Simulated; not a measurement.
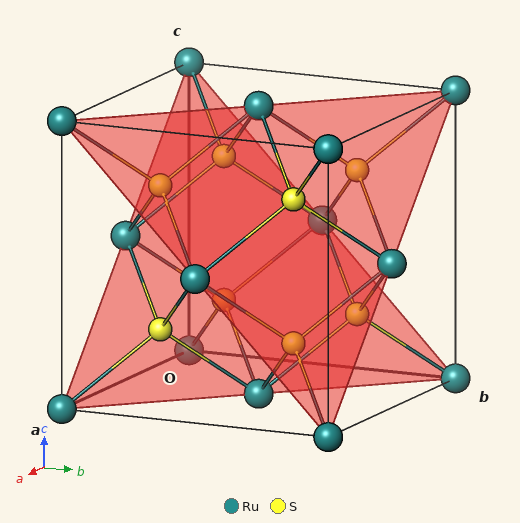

For RuS2, the input geometry of an electronic-structure calculation (not necessarily at equilibrium); the starting structure was generated, so it need not be a known form of this composition: every member of one family of equally spaced planes, hx + ky + lz = a whole number, that cuts the unit cell is shaded (one member passes through the origin O, touching the cell only at an edge or corner). Geometry calculated from the standardised cell; symmetry tolerance 0.002 Å.

a = 5.733 Å, b = 5.733 Å, c = 5.733 Å, α = 90.00°, β = 90.00°, γ = 90.00°.

> Which (hkl) family is drawn?

(1 1 1); the opposite sign names the same planes. The member next to the origin meets the axes a at 1, b at 1, c at 1.

> What is the spacing?

d = 3.310 Å.

> Which atoms of the cell lie in these planes (within 0.03 Å)?

all 4 Ru.

Timing: the calculation behind this (3 atoms in its input) needed 30 s on one thread (processor not recorded). The program was a development build.
